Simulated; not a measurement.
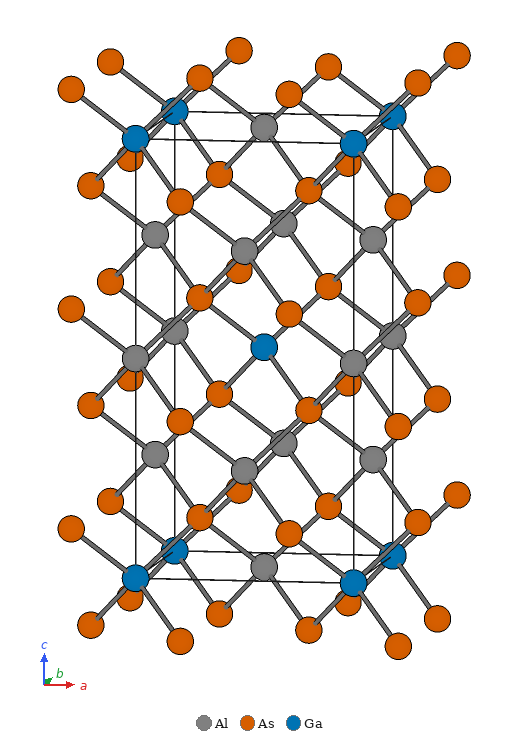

A ball-and-stick rendering, viewed slightly off an axis. The wireframe shows the conventional unit cell. The first bonded neighbours in the surrounding cells are also shown.

Al$_{3}$GaAs$_{4}$, space group I-42m (No. 121), a = 5.676 Å, b = 5.676 Å, c = 11.352 Å, α = 90.00°, β = 90.00°, γ = 90.00°. Origin of the cell: a structure type filled with these elements by a generator (whether the compound takes this form wasn't checked). Earlier steps of the study, as a rule a relaxation of our own, may have changed the cell and positions, so they can lie some per cent off the listed ones. It was run through an electronic-structure code as a DFT input.

This one geometry was computed with an electronic-structure code (DFT, plane waves, PAW) at five levels of theory: r2SCAN, PBE0, PBE with spin-orbit coupling, PBE and HSE06. It was relaxed beforehand with r2SCAN.

### Which level gives the highest pressure at this volume, and what does that say about its equilibrium volume?

Highest: PBE with spin-orbit coupling (2.1 GPa) and PBE (2.1 GPa), which points to the largest equilibrium volume. Lowest, with the smallest volume: r2SCAN (0.0 GPa), PBE0 (0.1 GPa) and HSE06 (0.3 GPa). Levels within 0.5 GPa of each other can't be told apart.

### How does the band gap change with the level of theory?

PBE with spin-orbit coupling: a gap of 1.37 eV, indirect; PBE: a gap of 1.47 eV, indirect; r2SCAN: a gap of 1.81 eV, indirect, though the smallest direct gap is only 8 meV larger; HSE06: a gap of 2.09 eV, indirect, though the smallest direct gap is only 8 meV larger; PBE0: a gap of 2.74 eV, indirect, though the smallest direct gap is only 8 meV larger.

### Collect the results in a table.

| level | cutoff (eV) | k-mesh of the run's cell | gap (eV) | pressure (GPa) |
| --- | --- | --- | --- | --- |
| r2SCAN | 500 | 6×6×6 | 1.81 | 0.0 |
| PBE0 | 420 | 4×4×4 | 2.74 | 0.1 |
| PBE with spin-orbit coupling | 420 | 6×6×6 | 1.37 | 2.1 |
| PBE | 420 | 6×6×6 | 1.47 | 2.1 |
| HSE06 | 420 | 4×4×4 | 2.09 | 0.3 |

Gaps are taken on the k-mesh, the band path or extra points of each run.

Run times: 5 timed runs behind this (inputs of 8 atoms) took 17 s to 3.6 min of wall time each (median 76 s), on 4 threads of Arm Neoverse V1. Of these: PBE band structure, 17 s; r2SCAN single point, 18 s; HSE06 single point, 3.6 min; PBE0 single point, 3.6 min. Launch command: `dft run input.yaml --threads 4 --pin off --max-ram 6451MiB --backend cpu --events-out ev --progress --plain --runs-dir out`. The times give a sense of scale, and aren't a controlled comparison. The hosts were shared, so the times are rough. The program was a development build.
